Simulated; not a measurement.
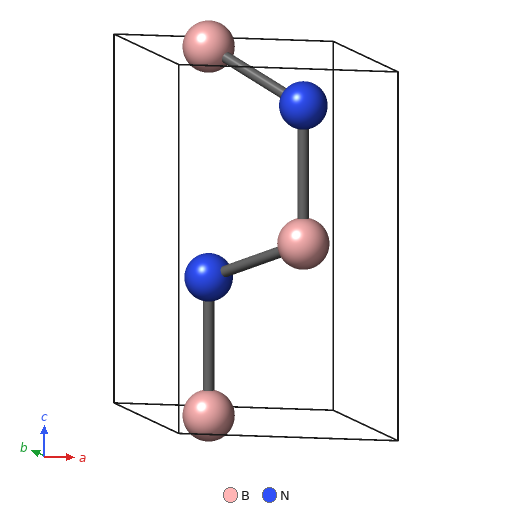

System: BN, space group P6_3mc (No. 186) (cell built by us, not taken from a database). The picture shows the cell.

Input of the run:
```
crystal:
  lattice:
    - [2.5410075682, 0.0, 0.0]
    - [-1.2705037841, 2.2005771053, 0.0]
    - [0.0, 0.0, 4.2033069322]
  atoms:
    - { symbol: B, position: [0.3333333333, 0.6666666667, 0.0002668109] }
    - { symbol: B, position: [0.6666666667, 0.3333333333, 0.5002668109] }
    - { symbol: "N", position: [0.3333333333, 0.6666666667, 0.3747331891] }
    - { symbol: "N", position: [0.6666666667, 0.3333333333, 0.8747331891] }
kpoints:
  mp_grid: { grid: [9, 9, 6] }
hamiltonian:
  xc: pbesol
scf:
  occupations: { method: fixed }
phonons:
  method: dfpt
  dielectric: true
  qpoints: [[0, 0, 0]]
  rigid_motions: translations
```

Command:
```bash
dft run input.yaml --threads 4 --pin off --max-ram 7372MiB --backend cpu --events-out ev --progress --plain --runs-dir out
```

How it was computed, with an electronic-structure code: Born effective charges by linear response at the zone centre, in units of the proton charge, Cartesian axes of the given cell; DFT, PBEsol, plane waves, PAW. Level: PBEsol, no spin polarisation.

```json
{"setting": "periodic directions", "value": "3"}
{"setting": "potentials", "value": "PAW"}
{"setting": "wave cutoff", "value": "420 eV"}
{"setting": "k mesh", "value": "9×9×6"}
```

Describe the result: the mean Born effective charge of each atom. The cases: B 1; B 2; N 1; N 2.

All are equal in size, 1.87 e, and the charges add up to 0.00 e. The diagonal components of each atom differ by at most 0.10 e. The Born charge xx, in e, is 1.837 for B 1, 1.837 for B 2, −1.837 for N 1 and −1.837 for N 2. The Born charge zz, in e, is 1.936 for B 1, 1.936 for B 2, −1.936 for N 1 and −1.936 for N 2.

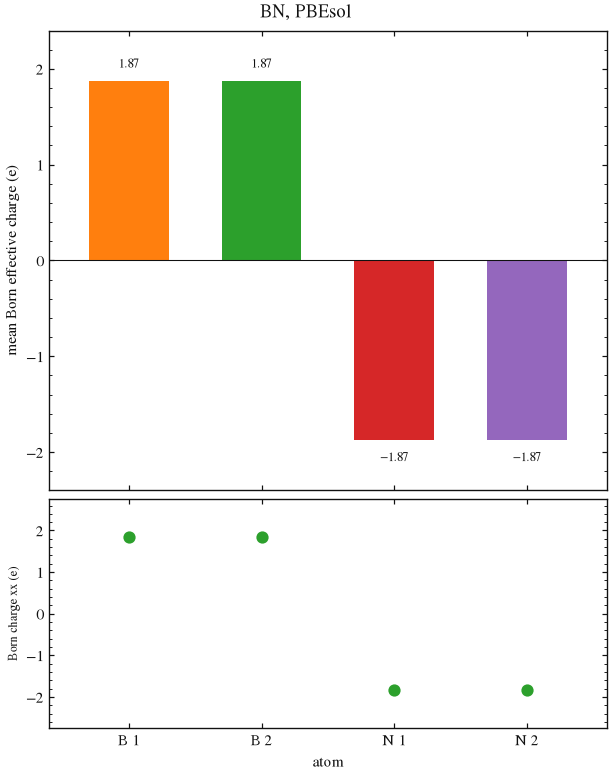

Cost: the PBEsol phonon run behind this needed 16 s of wall time on 4 threads of AMD EPYC 7R43 (Zen 3), with a peak memory of 0.53 GiB. The host was shared, so the time is rough. The program was a development build.
